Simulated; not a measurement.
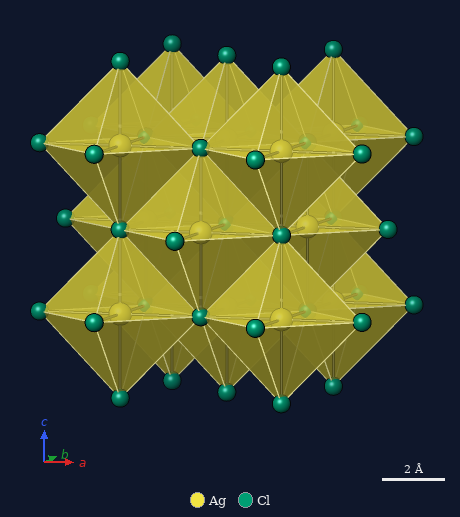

Reference structure: solid AgCl (built on the rocksalt type) at its r2SCAN-relaxed geometry. The picture is a polyhedral view of the conventional cell (4 times the calculation's cell), seen slightly off an axis. Lengths and directions refer to the drawn axes.

These are results of an electronic-structure code, DFT, PBE, plane waves, PAW, not measurements. Settings: plane-wave cutoff 420 eV; k-point mesh 8 × 8 × 8; occupations fermi dirac; smearing width 0.02 eV; no spin polarisation.

Now this is done to it. All lengths are scaled by +3.0 % (volume +9.3 %). The atoms were relaxed with r2SCAN under that strain, and this is a single point on that geometry.

The input:
```yaml
crystal:
  lattice:
    - [0.0, 2.8563793285, 2.8563793285]
    - [2.8563793285, 0.0, 2.8563793285]
    - [2.8563793285, 2.8563793285, 0.0]
  atoms:
    - { symbol: Ag, position: [0.0, 0.0, 0.0] }
    - { symbol: Cl, position: [0.5, 0.5, 0.5] }
kpoints:
  mp_grid: { grid: [8, 8, 8] }
  band_path:
    path:
      - [0.0, 0.0, 0.0]
      - [0.5, 0.0, 0.5]
      - [0.625, 0.25, 0.625]
      - [0.375, 0.375, 0.75]
      - [0.5, 0.5, 0.5]
      - [0.5, 0.25, 0.75]
      - [0.0375, 0.0375, 0.075]
      - [0.0, 0.0, 0.5]
    npoints: 1
hamiltonian:
  xc: pbe
scf:
  occupations: { method: fermi_dirac, width: 0.02 }
  n_extra_bands: 4
output:
  forces: true
  stress: true
  eigenvalues: true
```

Launched with:
```bash
dft run input.yaml --threads 2 --pin off --max-ram 2211MiB --backend cpu --events-out ev --progress --plain --runs-dir out
```

Q: What does the calculation give for the changed structure?

A: The energy rises by 4.1 meV per atom. Pressure: 1.6 GPa before, −2.0 GPa after. All forces vanish by symmetry. Among the bonded contacts that change: Ag–Cl 2.773 → 2.856 Å. The space group stays Fm-3m (No. 225).

The changed structure in the same view:

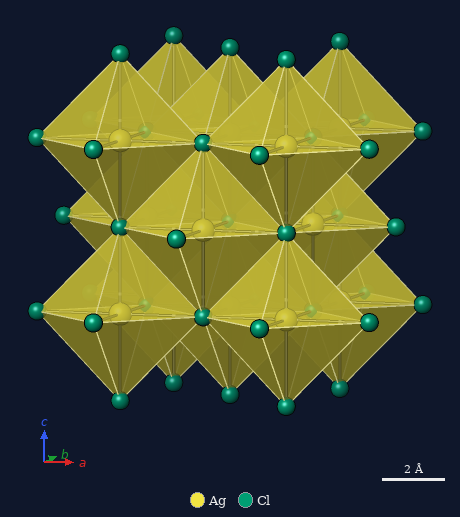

Time and hardware: of two timed runs behind this (PBE single point; inputs of 2 atoms), the shorter took 1.1 s of wall time and the longer 1.3 s, on 2 threads of Intel Xeon Platinum 8259CL (Skylake/Cascade Lake). The hosts were shared with other jobs. The program was a development build.
